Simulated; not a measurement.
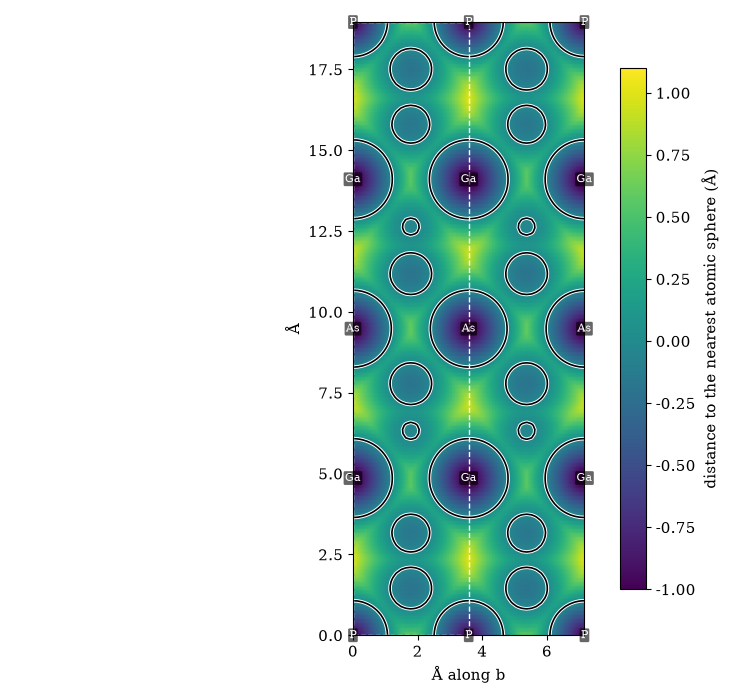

Map of the distance to the nearest atomic sphere in Ga₂AsP (R-3m), computed on the section x = 0.000 (parallel to b and c; the dashed line is one cell). The black line marks the spheres' surfaces; positive values are empty space; unlabelled circles belong to atoms above or below the section.

Hard-sphere model; covalent radii (Cordero): Ga 1.22 Å, As 1.19 Å, P 1.07 Å.

Source of the atomic positions: coordinates from a relaxation with the program, DFT, PBEsol, plane waves, PAW.

```
Ga As P
1.0
     3.57998    0.00000    0.00000
    -1.78999    3.10035    0.00000
     0.00000    0.00000   18.96471
Ga As P
6 3 3
Direct
  0.00000 0.00000 0.74362
  0.33333 0.66667 0.92305
  0.66667 0.33333 0.07695
  0.00000 0.00000 0.25638
  0.33333 0.66667 0.41029
  0.66667 0.33333 0.58971
  0.66667 0.33333 0.83333
  0.33333 0.66667 0.16667
  0.00000 0.00000 0.50000
  0.00000 0.00000 0.00000
  0.66667 0.33333 0.33333
  0.33333 0.66667 0.66667
```

**Where is the largest hole in this section, and how large is it?**

At 0.000, 0.000, 0.876 (fractional), where the distance reaches 1.03 Å; it is enclosed by 3 As + 3 Ga (then 1 P + 1 Ga) in a distorted octahedral arrangement. It is the largest hole of the crystal.

**How much of the crystal lies outside the spheres?**

About 61 % of the cell's volume, and 63 % of this section's area.

**What can pass through?**

The largest sphere that fits anywhere has a diameter of 2.06 Å; the largest that can travel through the crystal, about 1.2 Å.

Time and hardware: the PBEsol relaxation behind this (4 atoms in its input) needed 13 s (wall time) on 2 threads of AMD EPYC 7R13 (Zen 3), with a peak memory of 0.58 GiB. The command was `dft run input.yaml --threads 2 --pin off --max-ram 29491MiB --backend cpu --events-out ev --progress --plain --runs-dir out`. The host was shared, and the program was a development build.
